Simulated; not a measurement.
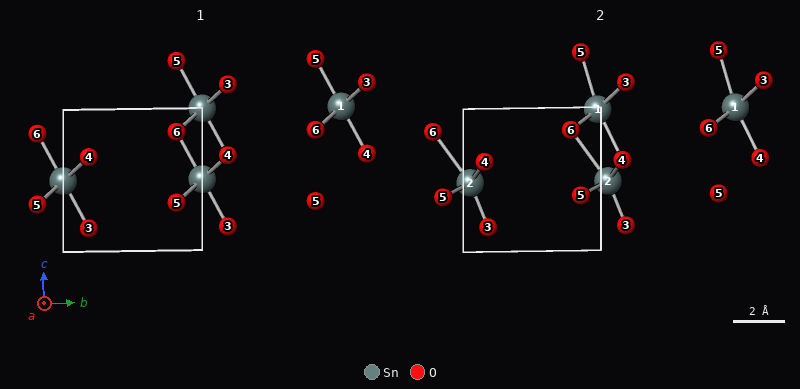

Two geometries of crystalline SnO$_{2}$ (a generated structure, set up in P1) (coarse preliminary run), drawn at one scale. One is the start of a relaxation, the other its converged end. A ball-and-stick model of the cell of the calculation, repeated 1 × 2 × 1 with one cell outlined, seen along the a axis.

Level of theory: DFT PBE, scalar-relativistic, plane waves, PAW. Settings: plane-wave cutoff 420 eV; k-point mesh 4 × 4 × 4; occupations gaussian; smearing width 0.1 eV; no spin polarisation; cell and atoms relaxed; force threshold 0.025 eV/Å; at most 60 steps.

Which geometry has the lower energy?

Answer. Structure 1 is the relaxed one. O5 moves most relative to the cell: 0.36 Å along [−1 −2 −3]. Largest moves by element: O 0.36 Å, Sn 0.29 Å. The volume changes by −0.2 %, with a 3.243 → 3.230 Å (−0.4 %), b 5.425 → 5.474 Å (+0.9 %), c 5.633 → 5.591 Å (−0.7 %), β 90.5° → 90.0°. Near-neighbour distances that change, for instance: Sn2–O6 2.485 → 2.120 Å, Sn2–O4 1.765 → 2.121 Å, Sn1–O3 2.359 → 2.121 Å, Sn2–O3 1.889 → 2.120 Å. Bond angles that change, for instance: O4–Sn2–O5 62.4° → 80.8°, O4–Sn2–O5 162.5° → 180.0°, O4–Sn2–O4 116.1° → 99.2°. Within 0.06 Å the space group is P1 at the start and C2/m at the end; at a tighter tolerance it can be lower. After 4 accepted moves (5 points after the start) the energy has fallen by 534 meV per atom. The largest force component goes from 9.5 to 0.0086 eV/Å. Pressure: 13.74 GPa at the start and 0.04 GPa at the end. The SCF was repeated once at an unchanged geometry on a basis and grid sized afresh for the cell, which shifted the energy by less than 0.05 meV per atom at most. Cost: 63 s on 1 thread of Arm Neoverse V2 (shared host), peak memory 0.37 GiB.

Limits of the set-up: without a dispersion correction the spacing of layers or molecules that only dispersion holds together is unreliable.
